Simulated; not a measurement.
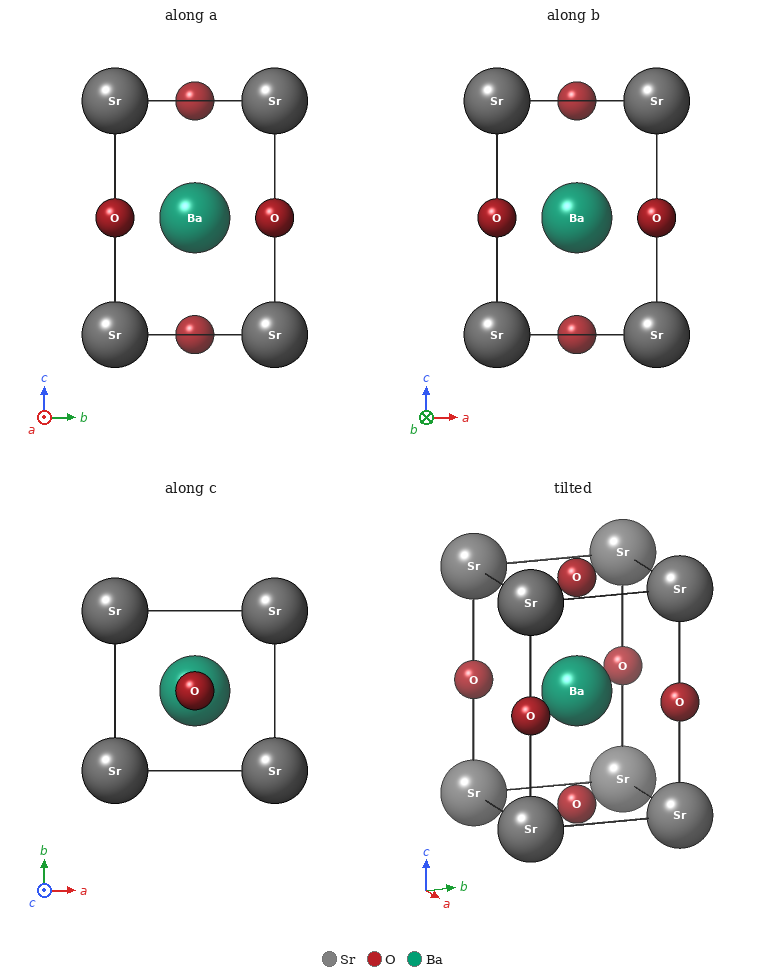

Spheres-only representation of a periodic structure, projected along the a axis, along the b axis, along the c axis and slightly off an axis. The edges of the conventional unit cell are marked.

Lattice parameters: a = 3.7996 Å, b = 3.7996 Å, c = 5.5612 Å, α = 90.000°, β = 90.000°, γ = 90.000°.

> Give the structure in the form of a CIF with its space group and independent sites.

```cif
data_structure
_symmetry_space_group_name_H-M 'P 4/m m m'
_symmetry_Int_Tables_number 123
_cell_length_a 3.7996
_cell_length_b 3.7996
_cell_length_c 5.5612
_cell_angle_alpha 90.000
_cell_angle_beta 90.000
_cell_angle_gamma 90.000
_cell_volume 80.29
loop_
_atom_site_label
_atom_site_type_symbol
_atom_site_symmetry_multiplicity
_atom_site_Wyckoff_symbol
_atom_site_fract_x
_atom_site_fract_y
_atom_site_fract_z
_atom_site_occupancy
Sr1 Sr 1 a 0.0000 0.0000 0.0000 1
O1 O 1 b 0.0000 0.0000 0.5000 1
Ba1 Ba 1 d 0.5000 0.5000 0.5000 1
O2 O 1 c 0.5000 0.5000 0.0000 1
```

Provenance: a structure type filled with these elements by a generator (whether the compound takes this form wasn't checked). The cell was then strained or its atoms displaced on purpose. The program was used for an electronic-structure calculation on it.

Cost: the r2SCAN single point behind this (4 atoms in its input) took 4.6 s of wall time on 4 threads (processor not recorded). Command: `dft run input.yaml --threads 4 --pin off --max-ram 3686MiB --backend cpu --events-out ev --progress --plain --runs-dir out`. The program was a development build.
